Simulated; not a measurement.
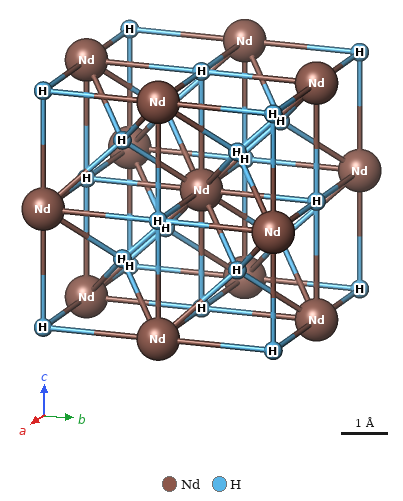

Lattice vibrations of a crystal of NdH₃ (a generated structure), space group Fm-3m (No. 225), at the zone centre. The picture is a ball-and-stick view of the conventional cell (4 times the calculation's cell), seen slightly off an axis. Lengths and directions refer to the drawn axes.

Computed with an electronic-structure code, DFT PBE, scalar-relativistic, plane waves, PAW; 4f electrons in the core of a trivalent norm-conserving potential. (plane-wave cutoff 660 eV; k-point mesh 14 × 14 × 14; occupations fermi dirac; smearing width 0.15 eV; no spin polarisation)

The frequencies depend somewhat on the k-mesh and the smearing.

Question: List the optical modes.

Answer: The calculation's cell holds 4 atoms, so there are 9 optical modes, in 3 levels. The optical modes span 2T₁u + T₂g. One level is unstable (imaginary frequency).

| level | symmetry | frequency (cm⁻¹) | activity |
| --- | --- | --- | --- |
| 1 | T₁u | 203i | infrared-active |
| 2 | T₁u | 971 | infrared-active |
| 3 | T₂g | 973 | Raman-active |

In this calculation the crystal has no gap, so free carriers would screen its infrared response.

The modes drawn as arrows (one member of each degenerate set):

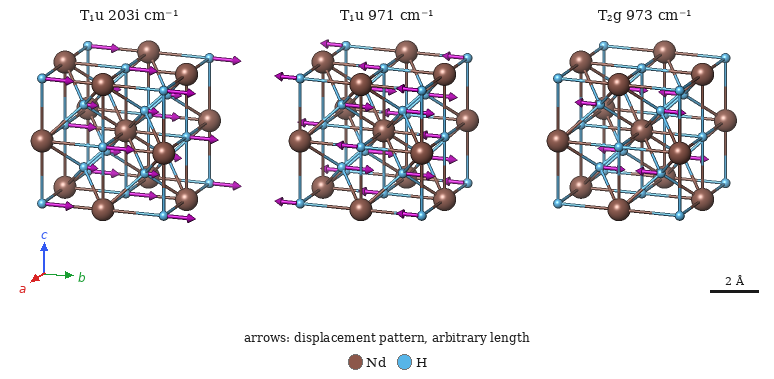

Time and hardware: the PBE phonon run behind this needed 2.2 min of wall time on one thread of Intel Xeon at 2.5 GHz (Skylake/Cascade Lake), with a peak memory of 0.87 GiB. Launch command: `dft run input.yaml --threads 1 --pin off --max-ram 2560MiB --backend cpu --events-out ev --progress --plain --runs-dir out`. The host was shared, so the time is rough. The program was a development build.
